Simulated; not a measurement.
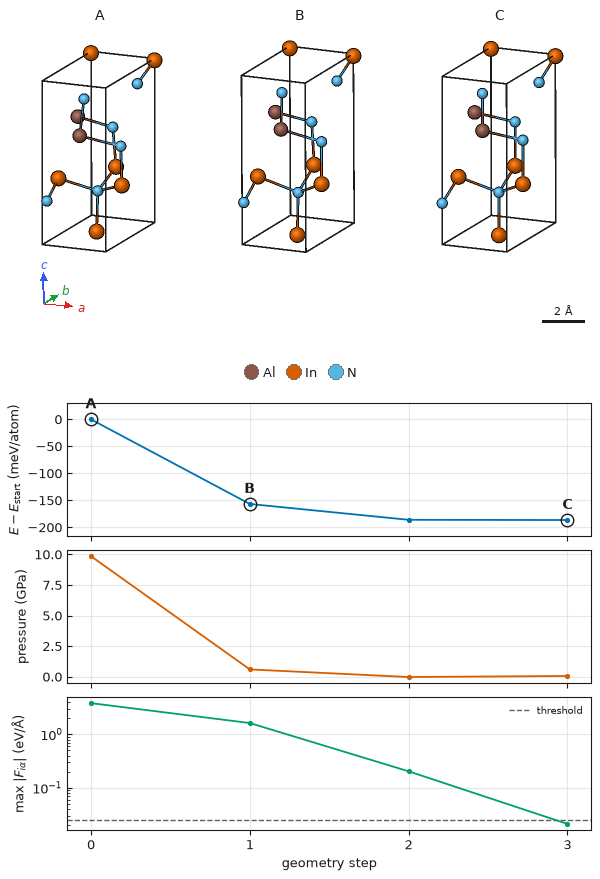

Frames of a relaxation of crystalline AlIn2N3 (a generated structure, set up in P1) (coarse preliminary run), marked on the history of the run. Style: ball-and-stick. Shown: the cell of the calculation, slightly off an axis.

Theory: DFT PBE, scalar-relativistic, plane waves, PAW.

Input
```yaml
crystal:
  lattice:
    - [1.6802293704, -2.9059428055, -0.0035076175]
    - [-5.1570298291, -2.9731127275, 0.0053591933]
    - [0.0109829682, -0.0036927443, -8.2249038959]
  atoms:
    - { symbol: Al, position: [1.0339676175, 0.6800189848, 0.6610203436] }
    - { symbol: Al, position: [0.4585076919, 0.1691378575, 0.6543339927] }
    - { symbol: In, position: [0.4778577252, 0.4890187024, 1.0124806885] }
    - { symbol: In, position: [0.0065614259, -0.0159293666, 0.9925588211] }
    - { symbol: In, position: [0.5165731254, 0.8338523824, 0.3477157523] }
    - { symbol: In, position: [-0.0006674041, 0.3290875308, 0.3458347299] }
    - { symbol: "N", position: [1.0528991288, 1.0253088867, 0.2641538877] }
    - { symbol: "N", position: [0.4958328774, 0.489035113, 0.2619857352] }
    - { symbol: "N", position: [0.473670009, 0.8235231688, 0.5896776819] }
    - { symbol: "N", position: [-0.0195609325, 0.3313082492, 0.584214674] }
    - { symbol: "N", position: [0.9827309987, 0.6671828279, 0.9056085523] }
    - { symbol: "N", position: [0.5216277368, 0.1784556633, 0.8804151407] }
basis:
  ecutwfc: 420
kpoints:
  mp_grid: { grid: [6, 4, 4] }
hamiltonian:
  xc: pbe
scf:
  occupations: { method: gaussian, width: 0.2 }
  lower_state_search: "off"
output:
  forces: true
  stress: true
  eigenvalues: true
relax:
  adjacent_minimum: "off"
  f_tol: 0.025
  max_steps: 60
  cell: { stress_tol: 0.25 }
```

Command:
```bash
dft run input.yaml --threads 1 --pin off --max-ram 2560MiB --backend cpu --events-out ev --progress --plain --runs-dir out
```

### Describe the path.

The run was cut off at its time limit before it had confirmed the relaxation, so the last structure need not be the relaxed one. N7 moves most relative to the cell: 0.28 Å roughly along [−3 −1 −1]. By element the largest moves are N 0.28 Å, In 0.21 Å, Al 0.19 Å. Cell: a 3.357 → 3.409 Å (+1.6 %), b 5.953 → 5.908 Å (−0.8 %), c 8.225 → 8.442 Å (+2.6 %), β 89.9° → 90.0°. Volume +3.5 %. Some distances before and after: In6–N10 1.962 → 2.206 Å, Al1–N9 1.802 → 2.040 Å, In5–N9 1.996 → 2.206 Å, In6–N7 1.936 → 2.140 Å. Among the angles between lasting bonds that change: In5–N7–In6 118.3° → 105.7°, In4–N7–In5 101.1° → 113.1°, N9–Al1–N10 103.2° → 113.4°. The space group (tolerance 0.01 Å) goes from P1 (No. 1) to P3m1 (No. 156). After 3 geometry steps the energy has fallen by 186 meV per atom. The largest force component goes from 3.8 to 0.021 eV/Å. Pressure: 9.86 GPa at the start and 0.07 GPa at the end. From step 0 to 1: N7 moves most (0.20 Å), volume +3.7 %, energy −157 meV per atom. From step 1 to 3: N9 moves most (0.11 Å), volume −0.3 %, energy −29.7 meV per atom.

```tsv
step	E − E(0), meV/atom	largest force component, eV/Å	pressure, GPa	volume, Å³/atom
0	0.00	3.8382	9.86	13.695
1	-156.61	1.6300	0.60	14.205
2	-185.90	0.2041	-0.02	14.179
3	-186.35	0.0212	0.07	14.169
```

The PBE cell relaxation behind this (12 atoms in its input) was stopped at its time limit after 9.2 min of wall time on one thread of AMD EPYC (Zen 3), with a peak memory of 0.63 GiB. The host was shared, so the time is rough. The program was a development build.
